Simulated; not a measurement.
Run report: HfS2, single-point calculation

System: HfS2 (P-3m1, 3 atoms in the cell).
Method: DFT, r2SCAN, plane waves, PAW, no spin polarisation.

The structure was built on a prototype by a generator. The geometry comes from this level: r2scan-rvv10. It belongs to a series of runs on one base structure; here: accuracy = low.

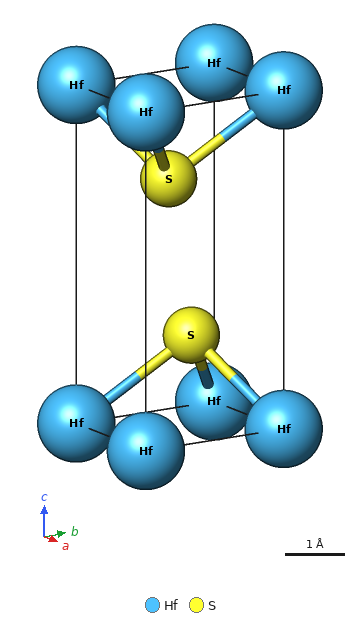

*The structure as given in the input (ball-and-stick view of the cell of the calculation, seen slightly off an axis). An atom can appear more than once, as a periodic image.*

Near neighbours in the periodic cell (some may lie outside the picture): Hf has 6 S at 2.54 Å; S has 3 Hf at 2.54 Å.

## Summary

| quantity | value |
| --- | --- |
| outcome | converged |
| space group (tolerance 0.01 Å) | P-3m1 (164) |
| electrons treated | 38 |
| free energy | −17550.0880 eV |
| Fermi energy | 8.819 eV |
| gap on the k-point mesh | 1.36 eV |
| pressure | 1.04 GPa |
| largest force (length of the vector) | 0.043 eV/Å |
| hardware | 4 threads of Arm Neoverse V1, 112 GiB of memory available, shared host |
| wall time | 1.9 s (CPU time 6.4 s) |
| peak memory | 0.43 GiB |

## Notes

Settings chosen away from the usual ones: accuracy = low. The input asks for low accuracy. Spin–orbit coupling is left out, which matters for Hf.

## Input
```yaml
crystal:
  lattice:
    - [3.6302959563, 0.0, 0.0]
    - [-1.8151479781, 3.1439285214, 0.0]
    - [0.0, 0.0, 5.8783581538]
  atoms:
    - { symbol: Hf, position: [0.0, 0.0, 0.0] }
    - { symbol: S, position: [0.3333333333, 0.6666666667, 0.2446279711] }
    - { symbol: S, position: [0.6666666667, 0.3333333333, 0.7553720289] }
kpoints:
  mp_grid: { grid: [6, 6, 4] }
hamiltonian:
  xc: r2scan
scf:
  occupations: { method: fixed }
  n_extra_bands: 4
output:
  forces: true
  stress: true
  eigenvalues: true
accuracy: low
```

Run as:
```bash
dft run input.yaml --threads 4 --pin off --max-ram 3686MiB --backend cpu --events-out ev --progress --plain --runs-dir out
```

## What the program printed
```
settings of this run that can trade accuracy for cost: accuracy: low. Do not mix this run's numbers with those of runs without the same settings; the input reference describes each key
scf.n_extra_bands = 4 over 19 filled bands (N_el = 38.0): the run solves 23 bands
Engine: dft, aarch64-unknown-linux-gnu
Pseudopotentials: kind: paw
Pseudopotential: Hf, paw, valence charge 26, recommended cutoff 500 eV (meta_gga), Hf.paw
Pseudopotential: S, paw, valence charge 6, recommended cutoff 500 eV (meta_gga), S.paw
Functional definition: r2SCAN
  parameter k0 = 0.174
  parameter k1 = 0.065
  parameter a1 = 4.9479
  exchange = r2scan_x(k0 = k0, k1 = k1, a1 = a1)
  correlation = r2scan_c
Crystal: 3 atoms, lattice volume = 67.092 Å³
Basis set: ecut = 500 eV, 1737 PW (Γ), exchange–correlation on 81×81×135 points (27 copies of the dense FFT grid, shifted against one another)
Bands: 23, of which v1, the nominal top of the filled ones, is band 19 counted from 1 (18 counted from 0)
Symmetry: 12 space group operations
Space group: P-3m1 (ITA 164), of the structure as read, at distance tolerance 4.1e-5 Å
k-points: 24 of 144
Non-local potential: Hf, projectors of the file, l = 0: 3, l = 1: 2, l = 2: 2, l = 3: 3
Non-local potential: S, projectors of the file, l = 0: 2, l = 1: 2, l = 2: 2
PAW form: soft (Blöchl's): semilocal exchange-correlation on the pseudo side does not see the compensation charge
PAW frozen core: Hf, regenerated for the run's functional (the file was generated under x = pbe(κ = 0.804, μ = 0.2195149727645171), c = pbe(β = 0.06672455060314922))
PAW frozen core: S, regenerated for the run's functional (the file was generated under x = pbe(κ = 0.804, μ = 0.2195149727645171), c = pbe(β = 0.06672455060314922))
PAW one-centre angular grid: Hf, 974 points (default); XC on 160 Gauss nodes
PAW one-centre angular grid: S, 302 points (default); XC on 160 Gauss nodes
Initial density: superposition of atomic densities (neutral atoms: chi_scale 0, normalization atom), corrected by the library's trained network
Initial wavefunctions: pseudopotential atomic-orbital guess
Functional: x = r2scan, c = r2scan; τ floored in thin density (d = 2e-4 eV/Å³)
SCF iter   1: F=—  HF=-17550.071775 eV  |F-HF|=—  |Δ(HF+E_count)|=         —  Δρ=6.55e-3  dr2=2.28e-2  dr2_τ=6.25e-2  ethr=1.77e-3  ⟨swp⟩=5.0  Hψ=2131  notcnv=0  defer=43
preconditioner: auto → Resta (q_TF=auto, 2.482 Å⁻¹)  ε∞=5.0  [insulator: Δε(μ)=1.352 eV  Ē_g=12.481 eV  n_scr=22 (ndim 8)  ℏωp=24.8 eV  f_vac=0.073  ε∞_Penn≈5.0]
SCF iter   2: F=—  HF=-17550.088815 eV  |F-HF|=—  |Δ(HF+E_count)|=   1.70e-2  Δρ=3.62e-3  dr2=1.18e-2  dr2_τ=8.15e-4  ethr=6.00e-5  ⟨swp⟩=2.0  Hψ=1251  notcnv=0  defer=45
SCF iter   3: F=—  HF=-17550.087603 eV  |F-HF|=—  |Δ(HF+E_count)|=   1.21e-3  Δρ=2.32e-3  dr2=3.24e-3  dr2_τ=2.25e-4  ethr=3.11e-5  ⟨swp⟩=2.0  Hψ=917  notcnv=0  defer=45
SCF iter   4: F=—  HF=-17550.087984 eV  |F-HF|=—  |Δ(HF+E_count)|=   3.82e-4  Δρ=1.02e-3  dr2=9.61e-4  dr2_τ=2.17e-5  ethr=8.53e-6  ⟨swp⟩=2.0  Hψ=603  notcnv=0  defer=45
SCF iter   5: F=—  HF=-17550.087957 eV  |F-HF|=—  |Δ(HF+E_count)|=   2.73e-5  Δρ=1.93e-4  dr2=3.22e-5  dr2_τ=1.60e-6  ethr=2.53e-6  ⟨swp⟩=2.0  Hψ=722  notcnv=0  defer=45
SCF iter   6: F=—  HF=-17550.087966 eV  |F-HF|=—  |Δ(HF+E_count)|=   9.28e-6  Δρ=4.93e-5  dr2=3.61e-6  dr2_τ=1.94e-7  ethr=8.49e-8  ⟨swp⟩=2.0  Hψ=919  notcnv=0
SCF iter   7: F=—  HF=-17550.087966 eV  |F-HF|=—  |Δ(HF+E_count)|=   6.98e-8  Δρ=1.19e-5  dr2=2.03e-7  dr2_τ=3.15e-9  ethr=9.50e-9  ⟨swp⟩=2.0  Hψ=681  notcnv=0
SCF iter   8: F=-17550.087966 eV  HF=-17550.087966 eV  |F-HF|=8.69e-10  |Δ(HF+E_count)|=   8.13e-9  Δρ=1.91e-6  dr2=3.87e-9  dr2_τ=5.06e-10  ethr=2.63e-10  ⟨swp⟩=6.5  Hψ=2406  notcnv=0
SCF 1 converged in 8 iterations: F = -17550.087966 eV  dr2 = 3.87e-9
  greatest PAW one-centre occupation: 0.998 electrons in one spin orbital (limit 2), on the Hf atom at site 0 (counted from 0), in its partial waves of l = 3
```

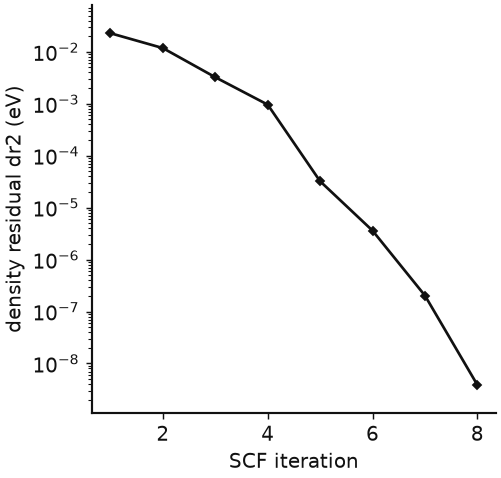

*Convergence of the self-consistent field: density residual dr2 against the SCF iteration.*

The residual falls at every step.

```
SCF converged after 8 iterations
Free energy (F): -17550.087966 eV
Harris-Foulkes:  -17550.087966 eV  (|F-HF|=8.69e-10)
Internal energy: -17550.087966 eV  (E = F + TS)
E sigma→0 (E₀):  -17550.087966 eV
Fermi energy:    8.819352 eV
--- Per-component energies (eV) ---
  E_band       = -234.947005
  E_kinetic    = 634.458895
  E_local      = -8202.071780  (includes V_loc(G=0)·N_el)
  E_nonlocal   = -1191.583168
  E_hartree    = 3784.856078
  E_xc         = -467.079131
  E_vxc        = -482.149819  (∫ρ·V_xc dr)
  E_paw        = -8170.099761  (= ΣΔE_a)
  E_vpaw       = 1413.616701  (= ΣTr[D̂ρ^β])
  E_aug_tail   = 0.000001  (compensation charges beyond the density's cutoff)
  E_vtau       = 23.072968  (kinetic-family band-sum trace: ∫τ·v_τ [+ j·A + Jᵃ·Aᵃ] dr)
  E_ewald      = -3938.671089
  E_core_change = 0.101988  (= ΣΔE_core)
  E_smearing   = -0.000000  (= −TS)
  E_closure    = -0.000000  (closes the sum)
  Σ components = -17550.087966   (vs F -17550.087966, Δ=0.00e0)
--- Forces (eV/Å), atoms counted from 1 ---
  atom   1  Hf     0.00000000    -0.00000000     0.00000000
  atom   2  S     -0.00000000     0.00000000    -0.04291242
  atom   3  S      0.00000000    -0.00000000     0.04291242
  max |Σ_I F_I| component: 9.25e-18 eV/Å
--- Stress (GPa, compression-positive) ---
        1.094078      -0.000000       0.000000
        0.000000       1.094078       0.000000
        0.000000       0.000000       0.918042
  P = ⅓ Tr σ = 1.0354 GPa (10.354 kbar)
--- Band table (eV; the first three rows and the last of 24) ---
  k-point 0: bands = ["-54.9816", "-22.9961", "-22.8801", "-22.8801", "-4.9061", "-3.6761", "-3.4027", "-3.3930", "-3.3930", "-3.3793", "-3.3793", "-3.3651", "-2.8321", "3.9270", "5.8486", "5.8486", "8.6837", "8.6837", "8.8194", "11.0661", "11.0661", "11.7757", "14.5374"]
  k-point 1: bands = ["-54.9816", "-22.9962", "-22.8801", "-22.8801", "-4.8010", "-3.7343", "-3.4027", "-3.3931", "-3.3931", "-3.3793", "-3.3793", "-3.3651", "-2.9642", "4.4016", "5.8691", "5.8691", "7.9444", "8.6151", "8.6151", "11.0440", "11.0440", "11.9881", "14.7472"]
  k-point 2: bands = ["-54.9816", "-22.9963", "-22.8801", "-22.8801", "-4.6656", "-3.8318", "-3.4028", "-3.3931", "-3.3931", "-3.3793", "-3.3793", "-3.3651", "-3.0826", "5.1194", "5.8903", "5.8903", "6.9403", "8.5478", "8.5478", "11.0216", "11.0216", "12.0917", "14.9786"]
  k-point 23: bands = ["-54.9738", "-23.0184", "-23.0184", "-22.9498", "-3.5923", "-3.5923", "-3.3920", "-3.3916", "-3.3872", "-3.3872", "-3.3757", "-3.0683", "-3.0683", "4.9605", "4.9605", "4.9858", "6.5016", "6.9110", "6.9110", "11.9129", "12.5104", "12.5104", "15.3630"]
settings of this run that can trade accuracy for cost: accuracy: low. Do not mix this run's numbers with those of runs without the same settings; the input reference describes each key
```

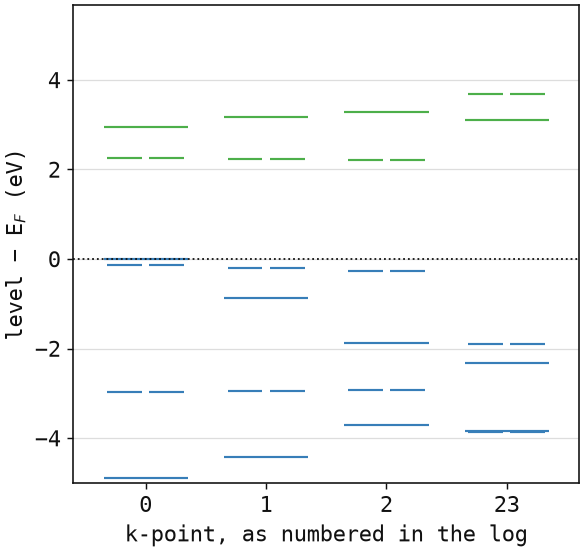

*Kohn–Sham levels near the Fermi level (dotted) at the few k-points that the log prints; levels within 0.02 eV of each other stand side by side.*

Among these points the highest filled and lowest empty levels are 2.20 eV apart; the gap on the full mesh, 1.36 eV, has an edge at a point that isn't printed.
